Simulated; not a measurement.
## Mending a single-point calculation on Zr$_{2}$Al

System: Zr$_{2}$Al (6 atoms in the cell).
Method of run A: DFT, PBE, plane waves, PAW, no spin polarisation.

The structure is a cell in which some sites were substituted by a generator. Some settings of this run were made unusual or wrong on purpose. Text and figures count atoms from 1; the logs count them from 0 in places.

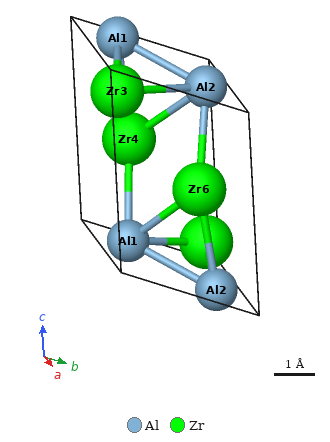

Fig. 1: The structure as given in the input (ball-and-stick view of the cell of the calculation, seen slightly off an axis; atoms are numbered from 1 in the order of the input). An atom can appear more than once, as a periodic image.

Input file, run A:
```yaml
crystal:
  lattice:
    - [-3.051295, 3.049146, 2.590571]
    - [3.07955, -3.041245, 2.61446]
    - [3.104828, 3.094778, -2.581297]
  atoms:
    - { symbol: Al, position: [0.257066, 0.266434, 0.019004] }
    - { symbol: Al, position: [0.767672, 0.757881, 0.015858] }
    - { symbol: Zr, position: [0.651176, 0.136478, 0.831422] }
    - { symbol: Zr, position: [0.161405, 0.337972, 0.511206] }
    - { symbol: Zr, position: [0.320452, 0.82384, 0.147244] }
    - { symbol: Zr, position: [0.825687, 0.65496, 0.503536] }
hamiltonian:
  xc: pbe
  pseudopotentials: { kind: paw }
basis:
  ecutwfc: 300
kpoints:
  mp_grid: { grid: [5, 5, 5] }
scf:
  occupations: { method: fermi_dirac, width: 0.1 }
  lower_state_search: "off"
  max_iter: 100
output:
  forces: true
  stress: true
```

Command:
```bash
dft run input.yaml --threads 2 --pin off --max-ram 5120MiB --backend cpu --events-out ev --progress --plain --runs-dir out
```

Hardware: 2 threads of Arm Neoverse V2, 24 GiB of memory available, shared host.

Output, shortened to warnings, some set-up lines, iterations and results (run A):
```
Warning: basis.ecutwfc = 300 eV is below the records' recommended 420 eV, and the density's cutoff is lower with it unless basis.ecutrho_ratio is high enough to keep the records' density cutoff: compare with a run at a higher cutoff
Basis set: ecut = 300 eV, 1173 PW (Γ), exchange–correlation on 60×60×60 points (8 copies of the dense FFT grid, shifted against one another)
Symmetry: 1 space group operations
k-points: 63 of 125 (time reversal used)
Initial density: superposition of atomic densities (neutral atoms: chi_scale 0, normalization atom), corrected by the library's trained network
[...]
SCF iter   1: F=—  HF=-17808.436971 eV  |F-HF|=—  |Δ(HF+E_count)|=         —  Δρ=5.10e-3  dr2=2.57e-2  ethr=1.77e-3  ⟨swp⟩=5.8  Hψ=8736  notcnv=0
SCF iter   2: F=—  HF=-17808.435358 eV  |F-HF|=—  |Δ(HF+E_count)|=   1.61e-3  Δρ=2.86e-3  dr2=6.82e-3  ethr=4.76e-5  ⟨swp⟩=1.0  Hψ=2583  notcnv=0
SCF iter   3: F=—  HF=-17808.434385 eV  |F-HF|=—  |Δ(HF+E_count)|=   9.73e-4  Δρ=9.08e-4  dr2=1.65e-3  ethr=1.26e-5  ⟨swp⟩=2.0  Hψ=2618  notcnv=0
SCF iter   4: F=—  HF=-17808.434166 eV  |F-HF|=—  |Δ(HF+E_count)|=   2.19e-4  Δρ=2.07e-4  dr2=3.19e-5  ethr=3.05e-6  ⟨swp⟩=2.0  Hψ=2502  notcnv=0
SCF iter   5: F=—  HF=-17808.434287 eV  |F-HF|=—  |Δ(HF+E_count)|=   1.21e-4  Δρ=4.20e-5  dr2=2.91e-6  ethr=5.90e-8  ⟨swp⟩=2.3  Hψ=2937  notcnv=0
SCF iter   6: F=—  HF=-17808.434287 eV  |F-HF|=—  |Δ(HF+E_count)|=   3.25e-7  Δρ=1.19e-5  dr2=1.91e-7  ethr=5.39e-9  ⟨swp⟩=2.0  Hψ=2694  notcnv=0
SCF iter   7: F=-17808.434287 eV  HF=-17808.434287 eV  |F-HF|=2.74e-9  |Δ(HF+E_count)|=   2.08e-8  Δρ=2.67e-6  dr2=7.55e-9  ethr=1.85e-10  ⟨swp⟩=4.0  Hψ=6113  notcnv=0
SCF 1 converged in 7 iterations: F = -17808.434287 eV  dr2 = 7.55e-9
SCF converged after 7 iterations
Free energy (F): -17808.434287 eV
Harris-Foulkes:  -17808.434287 eV  (|F-HF|=2.74e-9)
Internal energy: -17808.200628 eV  (E = F + TS)
E sigma→0 (E₀):  -17808.317457 eV
Entropy (-TS):   -0.233659 eV (-38.943 meV/atom)
Fermi energy:    15.510896 eV
--- Per-component energies (eV) ---
  E_band       = -208.664634
  E_kinetic    = 1418.210773
  E_local      = -2390.031468  (includes V_loc(G=0)·N_el)
  E_nonlocal   = 350.281179
  E_hartree    = 794.141081
  E_xc         = -740.646477
  E_vxc        = -840.946216  (∫ρ·V_xc dr)
  E_paw        = -12756.037707  (= ΣΔE_a)
  E_vpaw       = -334.461688  (= ΣTr[D̂ρ^β])
  E_aug_tail   = 0.000272  (compensation charges beyond the density's cutoff)
  E_ewald      = -4484.118281
  E_smearing   = -0.233659  (= −TS)
  E_closure    = 0.000000  (closes the sum)
  Σ components = -17808.434287   (vs F -17808.434287, Δ=0.00e0)
--- Forces (eV/Å), atoms counted from 1 ---
  atom   1  Al    -0.82824217    -0.30899644    -0.34447415
  atom   2  Al    -0.27687208    -0.15225205    -1.17407459
  atom   3  Zr    -0.65219565    -2.22642046     0.73342832
  atom   4  Zr     1.01856995    -1.00109929    -0.03209127
  atom   5  Zr     1.58428168     2.09553199     0.32916270
  atom   6  Zr    -0.84554429     1.59323686     0.48804622
  max |Σ_I F_I| component: 2.77e-6 eV/Å
--- Stress (GPa, compression-positive) ---
       42.466299      -2.649373      -1.752644
       -2.649373      45.949812      -0.372442
       -1.752644      -0.372442      37.923808
  P = ⅓ Tr σ = 42.1133 GPa (421.133 kbar)
```

Q: Diagnose this run and give a change of the input that cures it.

A: Some settings of this run were drawn to be unusual or wrong. It converged; results that depend on the unusual settings are not reference values. The program warns: the cutoff is below the recommended one.

A run of the same system that converges differs from this input as follows (lines with − go, lines with + come):
```diff
-  ecutwfc: 300
+  ecutwfc: 420
-  max_iter: 100
```

Output, shortened to warnings, some set-up lines, iterations and results (run B):
```
Basis set: ecut = 420 eV, 1945 PW (Γ), exchange–correlation on 72×72×72 points (8 copies of the dense FFT grid, shifted against one another)
Symmetry: 1 space group operations
k-points: 63 of 125 (time reversal used)
Initial density: superposition of atomic densities (neutral atoms: chi_scale 0, normalization atom), corrected by the library's trained network
[...]
SCF iter   1: F=—  HF=-17808.616692 eV  |F-HF|=—  |Δ(HF+E_count)|=         —  Δρ=4.68e-3  dr2=2.38e-2  ethr=1.77e-3  ⟨swp⟩=5.8  Hψ=8784  notcnv=0
SCF iter   2: F=—  HF=-17808.614845 eV  |F-HF|=—  |Δ(HF+E_count)|=   1.85e-3  Δρ=2.63e-3  dr2=6.20e-3  ethr=4.41e-5  ⟨swp⟩=1.0  Hψ=2583  notcnv=0
SCF iter   3: F=—  HF=-17808.613798 eV  |F-HF|=—  |Δ(HF+E_count)|=   1.05e-3  Δρ=8.75e-4  dr2=1.48e-3  ethr=1.15e-5  ⟨swp⟩=2.2  Hψ=2845  notcnv=0
SCF iter   4: F=—  HF=-17808.613603 eV  |F-HF|=—  |Δ(HF+E_count)|=   1.95e-4  Δρ=1.98e-4  dr2=3.01e-5  ethr=2.74e-6  ⟨swp⟩=2.0  Hψ=2498  notcnv=0
SCF iter   5: F=—  HF=-17808.613621 eV  |F-HF|=—  |Δ(HF+E_count)|=   1.76e-5  Δρ=3.90e-5  dr2=2.37e-6  ethr=5.57e-8  ⟨swp⟩=2.2  Hψ=3404  notcnv=0
SCF iter   6: F=—  HF=-17808.613620 eV  |F-HF|=—  |Δ(HF+E_count)|=   2.47e-7  Δρ=1.17e-5  dr2=2.14e-7  ethr=4.38e-9  ⟨swp⟩=2.0  Hψ=3160  notcnv=0
SCF iter   7: F=-17808.613620 eV  HF=-17808.613620 eV  |F-HF|=3.00e-9  |Δ(HF+E_count)|=   2.18e-8  Δρ=2.81e-6  dr2=8.48e-9  ethr=1.85e-10  ⟨swp⟩=4.0  Hψ=6416  notcnv=0
SCF 1 converged in 7 iterations: F = -17808.613620 eV  dr2 = 8.48e-9
SCF converged after 7 iterations
Free energy (F): -17808.613620 eV
Harris-Foulkes:  -17808.613620 eV  (|F-HF|=3.00e-9)
Internal energy: -17808.380259 eV  (E = F + TS)
E sigma→0 (E₀):  -17808.496940 eV
Entropy (-TS):   -0.233361 eV (-38.894 meV/atom)
Fermi energy:    15.502126 eV
--- Per-component energies (eV) ---
  E_band       = -208.837072
  E_kinetic    = 1418.671671
  E_local      = -2390.174586  (includes V_loc(G=0)·N_el)
  E_nonlocal   = 349.765286
  E_hartree    = 794.093523
  E_xc         = -740.797790
  E_vxc        = -841.119350  (∫ρ·V_xc dr)
  E_paw        = -12755.820175  (= ΣΔE_a)
  E_vpaw       = -334.168199  (= ΣTr[D̂ρ^β])
  E_aug_tail   = 0.000094  (compensation charges beyond the density's cutoff)
  E_ewald      = -4484.118281
  E_smearing   = -0.233361  (= −TS)
  E_closure    = -0.000000  (closes the sum)
  Σ components = -17808.613620   (vs F -17808.613620, Δ=0.00e0)
--- Forces (eV/Å), atoms counted from 1 ---
  atom   1  Al    -0.83262578    -0.30706617    -0.34659174
  atom   2  Al    -0.27183773    -0.16168340    -1.17790854
  atom   3  Zr    -0.64136387    -2.21573546     0.73616082
  atom   4  Zr     1.00581777    -0.99032185    -0.03005897
  atom   5  Zr     1.57491608     2.09343026     0.33110427
  atom   6  Zr    -0.83490924     1.58137727     0.48729280
  max |Σ_I F_I| component: 2.78e-6 eV/Å
--- Stress (GPa, compression-positive) ---
       42.107360      -2.709351      -1.750548
       -2.709351      45.619606      -0.377012
       -1.750548      -0.377012      37.544367
  P = ⅓ Tr σ = 41.7571 GPa (417.571 kbar)
```

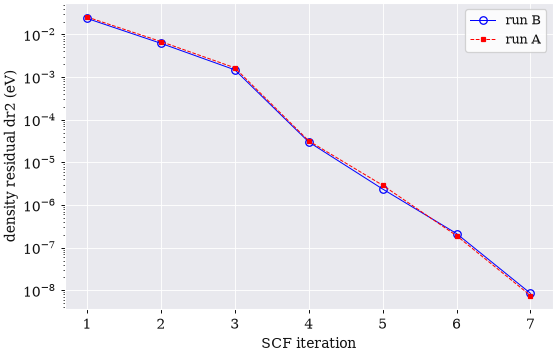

Fig. 2: Convergence of the two runs: density residual dr2 against the SCF iteration. Run B takes 7 iterations in all, and run A takes 7.

The two runs side by side:

```csv
quantity,run A,run B
outcome,converged,converged
free energy per atom (eV),−2968.0724,−2968.1023
"energy per atom, smearing taken to zero (eV)",−2968.0529,−2968.0828
pressure (GPa),42.11,41.76
largest force (eV/Å),2.648,2.641
SCF iterations,7,7
irreducible k-points,63,63
plane waves at Γ,1173,1945
wall time (shared host),5.9 s,10 s
```

The free energy of run B is 29.9 meV per atom lower, which comes mainly from the change of cutoff or grids; a solver setting shouldn't move a converged energy. The pressure goes from 42.11 to 41.76 GPa. More plane waves can only lower the energy of a fixed Hamiltonian, so the higher cutoff gives the lower value. The number of SCF iterations is the same. The plane waves at Γ go from 1173 to 1945. On the same kind of shared host run B took about 1.7 times as long.

Notes on run B: The cell is under a pressure of 42 GPa at this level, so it is not at its volume of zero pressure.
